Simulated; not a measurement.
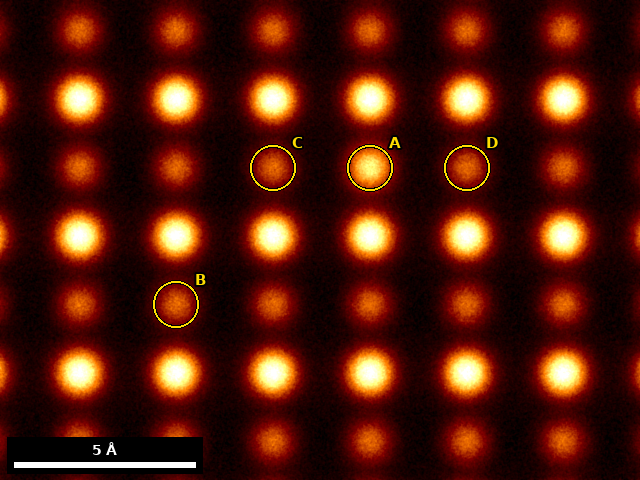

Z-contrast image of LaZn (Pm-3m, No. 221) along [110]. Simulated incoherent Z contrast: every atom adds Z^1.6 spread by a probe of 0.90 Å full width; channelling and multiple scattering are left out. The probe carries 25 % of its weight in a tail 2.5 times as wide. The display is stretched by a gamma of 0.8; percentages refer to the linear signal. Shot noise was added.

The sample is 4 repeats (21.3 Å) thick. One point defect was put into the perfect crystal, without relaxing the atoms around it. Brightness is counted from the darkest point of the image. Host structure: the end point of a relaxation with the program, DFT, PAW plane waves, pbe; the starting structure was generated, so it need not be a known form of this composition.

> Which ringed column holds the defect, and does it scatter more or less than its equals?

A; it scatters more. The column holds 4 atoms (Zn) through the sample, and one Zn atom is replaced by Hg, so its peak rises to about 200 % of that of its equals.

Time and hardware: the run behind this (2 atoms in its input) took 11 s of wall time on 2 threads of Arm Neoverse V1. Launch command: `dft run input.yaml --threads 2 --pin off --max-ram 3584MiB --backend cpu --events-out ev --progress --plain --runs-dir out`. The host was shared, and the program was a development build.
